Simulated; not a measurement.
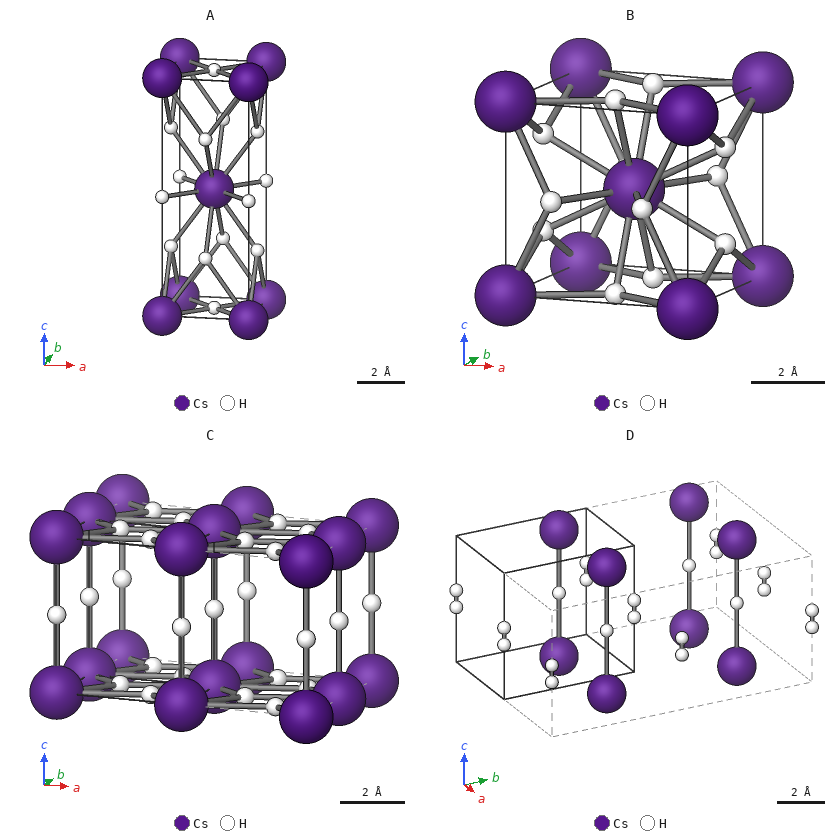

Four structures of CsH₃, each relaxed to rest (conventional cells in solid outline, small ones repeated, each panel with its own scale). Method: DFT PBE, scalar-relativistic, plane waves, PAW, without spin polarisation.

### What are the structures shown?

A: 8 atoms a cell on a body-centred tetragonal lattice, I4/mmm; B: Cr₃Si (A15) type, Pm-3n; C: 4 atoms a cell on a primitive hexagonal lattice, P6/mmm; D: 4 atoms a cell on a primitive hexagonal lattice, P-6m2.

### Rank them by energy, lowest first.

D, then B (+1006 meV/atom), A (+1033 meV/atom) and C (+1133 meV/atom), energies at zero smearing.

### Collect the results in a table.

| panel | structure | E − E(lowest) (meV/atom) | volume (Å³/atom) | gap (eV) |
| --- | --- | --- | --- | --- |
| D | P-6m2 | 0 | 77.4 | 1.51 |
| B | Pm-3n | 1006 | 20.0 | metal |
| A | I4/mmm | 1033 | 18.7 | metal |
| C | P6/mmm | 1133 | 28.6 | metal |

Some of these may be structure types tried for this composition rather than known phases, and the most stable form need not be among them. Gaps are taken on the k-mesh, the band path or extra points of each run.

Timing: 4 timed runs behind this (PBE cell relaxation; inputs of 4 to 8 atoms) took 14 s to 3.5 min of wall time each, on one thread of various AMD EPYC and Arm Neoverse processors. The hosts were shared with other jobs. The program was a development build.
